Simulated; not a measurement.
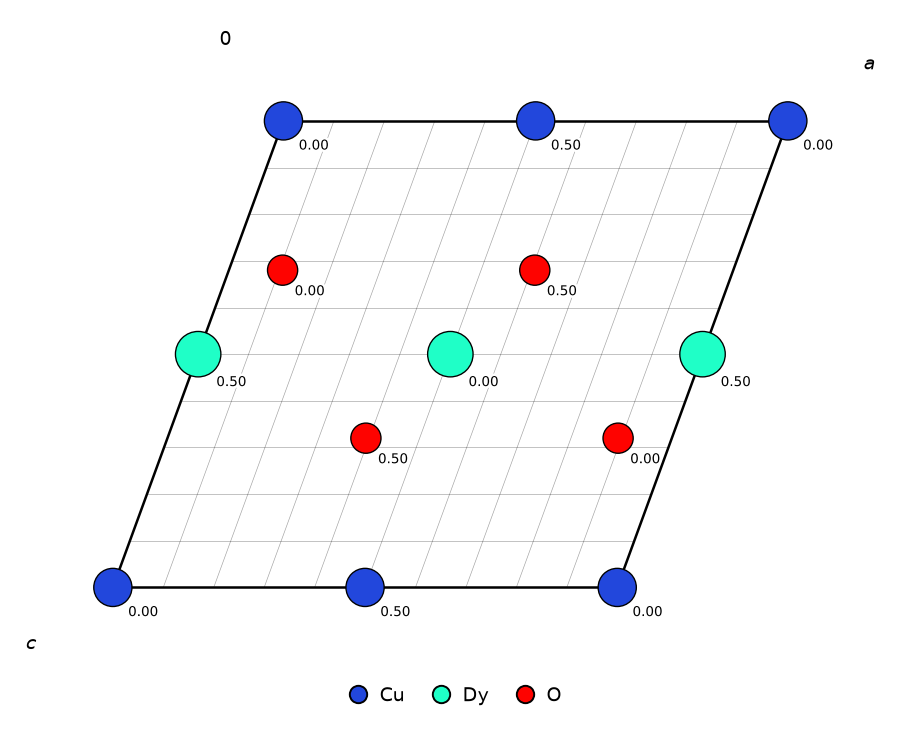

Plan of a unit cell projected along b (c down the page, a across); the numbers are heights as fractions of b, and atoms on the cell's edges are repeated. The grid marks tenths of c and a. Source: the end point of a relaxation with the program, DFT, PAW plane waves, pbe+U; the starting structure was generated, so it need not be a known form of this composition. Geometry calculated from the standardised cell; symmetry tolerance 0.002 Å.

a = 6.206 Å, b = 3.564 Å, c = 6.111 Å, α = 90.00°, β = 110.09°, γ = 90.00°.

### What does the cell contain?

2 Cu, 2 Dy, 4 O: DyCuO2, Z = 2.

### Give the fractional coordinates of all atoms, to two places.

```
atom     x     y     z
  Cu  0.00  0.00  0.00
  Dy  0.00  0.50  0.50
   O  0.11  0.00  0.32
   O  0.89  0.00  0.68
  Cu  0.50  0.50  0.00
  Dy  0.50  0.00  0.50
   O  0.61  0.50  0.32
   O  0.39  0.50  0.68
```

The run behind this (4 atoms in its input) took 16 min of wall time on 2 threads of Intel Xeon 6975P-C (Granite Rapids). The host was shared, and the program was a development build.
